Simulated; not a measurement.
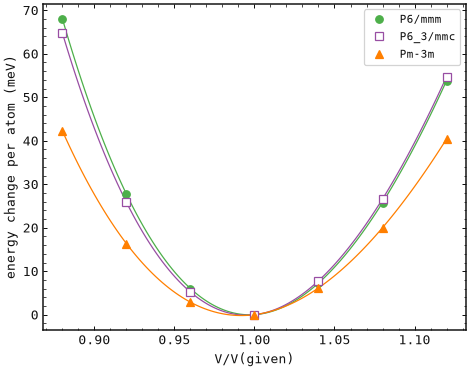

Method: plane-wave DFT, scalar-relativistic PAW made under PBE with cores redone for the functional, no dispersion; the given relaxed cell is scaled uniformly, energy at zero smearing counts from the unscaled cell, pressure at the given Fermi-Dirac smearing is positive in compression. Level: LDA, no spin polarisation.

- wave cutoff: 420 eV
- smearing width: 0.1 eV

Figure. Energy change per atom against V/V(given), with one curve for each structure, for Sc. Each energy curve has its own zero, so the curves don't rank the structures.

Settings that differ: P6/mmm: k mesh 8×8×11; P6_3/mmc: k mesh 13×13×4; Pm-3m: k mesh 12×12×12; V(given) differs: P6/mmm 22.36 Å³/atom, P6_3/mmc 22.48 Å³/atom, Pm-3m 23.26 Å³/atom.

The fitted equilibrium volumes, smallest first, are P6/mmm 22.29, P6_3/mmc 22.36, Pm-3m 23.07 Å³/atom. The fitted bulk moduli, smallest first, are Pm-3m 39.8, P6_3/mmc 58.8, P6/mmm 59.9 GPa.

Input of one of the runs behind the figure:
```
crystal:
  lattice:
    - [3.1478192942, 0.0, 0.0]
    - [-1.5739096471, 2.7260914753, 0.0]
    - [0.0, 0.0, 10.0580398418]
  atoms:
    - { symbol: Sc, position: [1.0, 0.0, 0.0] }
    - { symbol: Sc, position: [1.0, 0.0, 0.5] }
    - { symbol: Sc, position: [0.3333333333, 0.6666666667, 0.25] }
    - { symbol: Sc, position: [0.6666666667, 0.3333333333, 0.75] }
hamiltonian:
  xc: lda
  pseudopotentials:
    kind: paw
    paw:
      Sc: "pseudopotentials/Sc.paw"
basis:
  ecutwfc: 420
  fft_grid_basis: typed
kpoints:
  mp_grid: { grid: [13, 13, 4], shift: [0, 0, 0] }
magnetization:
  spin_polarized: false
scf:
  occupations: { method: fermi_dirac, width: 0.1 }
  lower_state_search: "off"
output:
  stress: true
  write_density: true
  write_potential: true
  elf: true
  volumetric_format: npy
```

Timing: 21 timed runs behind this took 0.53 to 9.9 s of wall time each (median 1.9 s), on 2 threads of Arm Neoverse N1 (where recorded). Some hosts were shared with other jobs. The program was a development build.
